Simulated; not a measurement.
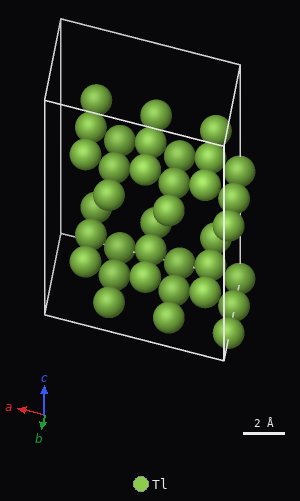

Starting frame of a dynamics run of a 36-atom cell of Tl. The cell was cut from the hcp crystal. The picture is a spheres-only view of the simulation cell, seen from a free direction.

Theory: DFT PBE, scalar-relativistic, plane waves, PAW.

Input
```yaml
accuracy: low
crystal:
  lattice:
    - [10.715068, 0.0, 0.0]
    - [-5.357534, 9.279521, 0.0]
    - [0.0, 0.0, 11.422262]
  atoms:
    - { symbol: Tl, position: [0.0, 0.0, 0.0] }
    - { symbol: Tl, position: [0.1111111, 0.2222222, 0.25] }
    - { symbol: Tl, position: [0.0, 0.0, 0.5] }
    - { symbol: Tl, position: [0.1111111, 0.2222222, 0.75] }
    - { symbol: Tl, position: [0.0, 0.3333333, 0.0] }
    - { symbol: Tl, position: [0.1111111, 0.5555556, 0.25] }
    - { symbol: Tl, position: [0.0, 0.3333333, 0.5] }
    - { symbol: Tl, position: [0.1111111, 0.5555556, 0.75] }
    - { symbol: Tl, position: [0.0, 0.6666667, 0.0] }
    - { symbol: Tl, position: [0.1111111, 0.8888889, 0.25] }
    - { symbol: Tl, position: [0.0, 0.6666667, 0.5] }
    - { symbol: Tl, position: [0.1111111, 0.8888889, 0.75] }
    - { symbol: Tl, position: [0.3333333, 0.0, 0.0] }
    - { symbol: Tl, position: [0.4444444, 0.2222222, 0.25] }
    - { symbol: Tl, position: [0.3333333, 0.0, 0.5] }
    - { symbol: Tl, position: [0.4444444, 0.2222222, 0.75] }
    - { symbol: Tl, position: [0.3333333, 0.3333333, 0.0] }
    - { symbol: Tl, position: [0.4444444, 0.5555556, 0.25] }
    - { symbol: Tl, position: [0.3333333, 0.3333333, 0.5] }
    - { symbol: Tl, position: [0.4444444, 0.5555556, 0.75] }
    - { symbol: Tl, position: [0.3333333, 0.6666667, 0.0] }
    - { symbol: Tl, position: [0.4444444, 0.8888889, 0.25] }
    - { symbol: Tl, position: [0.3333333, 0.6666667, 0.5] }
    - { symbol: Tl, position: [0.4444444, 0.8888889, 0.75] }
    - { symbol: Tl, position: [0.6666667, 0.0, 0.0] }
    - { symbol: Tl, position: [0.7777778, 0.2222222, 0.25] }
    - { symbol: Tl, position: [0.6666667, 0.0, 0.5] }
    - { symbol: Tl, position: [0.7777778, 0.2222222, 0.75] }
    - { symbol: Tl, position: [0.6666667, 0.3333333, 0.0] }
    - { symbol: Tl, position: [0.7777778, 0.5555556, 0.25] }
    - { symbol: Tl, position: [0.6666667, 0.3333333, 0.5] }
    - { symbol: Tl, position: [0.7777778, 0.5555556, 0.75] }
    - { symbol: Tl, position: [0.6666667, 0.6666667, 0.0] }
    - { symbol: Tl, position: [0.7777778, 0.8888889, 0.25] }
    - { symbol: Tl, position: [0.6666667, 0.6666667, 0.5] }
    - { symbol: Tl, position: [0.7777778, 0.8888889, 0.75] }
basis:
  ecutwfc: 420.0
kpoints:
  mp_grid: { grid: [1, 1, 1] }
hamiltonian:
  xc: pbe
scf:
  occupations: { method: fermi_dirac, width: 0.1 }
  lower_state_search: "off"
md:
  timestep: 3
  n_steps: 250
  ensemble: nvt_langevin
  temperature: 900.0
  initial_velocities: maxwell_boltzmann
  seed: 8821
  friction: 0.02
```

Command:
```bash
dft run input.yaml --threads 4 --pin off --max-ram 10240MiB --backend cpu --events-out ev --progress --plain --runs-dir out
```

Question: Predict how the run goes.

Answer: Over the second half the temperature averages 919 K (spread ±103 K). The potential energy still changes at the end, so equilibrium isn't shown. The potential energy in the second half lies on average 64.7 meV per atom below the first frame. Root-mean-square distances from the starting positions over the second half, with the common drift of all atoms taken out: Tl 0.65 Å. The potential energy sinks well below that of the force-free first frame, so the starting arrangement isn't stable at these settings: the atoms shift into a lower-energy one. With so coarse a k-point mesh for this cell that can be an artefact of the sampling.

Along the run (each row but the first and the last is the mean over the interval that it begins):

```csv
time (fs),potential energy (meV/atom),T (K)
0.0,0.0,875
75.0,-28.7,948
150.0,-43.6,1025
225.0,-47.0,940
300.0,-45.3,777
375.0,-52.5,881
450.0,-62.2,992
525.0,-59.8,934
600.0,-64.6,916
675.0,-83.5,872
750.0,-90.5,927
```

The paths of the atoms:

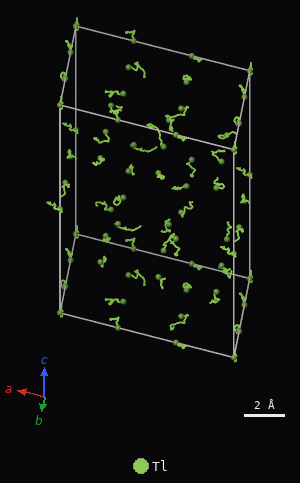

Limits of the set-up: the k-point mesh may be coarse for a cell with partly filled bands; the program's low-accuracy preset was used.

The run took 26 min on 4 threads of Arm Neoverse V1, with other jobs on the host, peak memory 1.3 GiB.
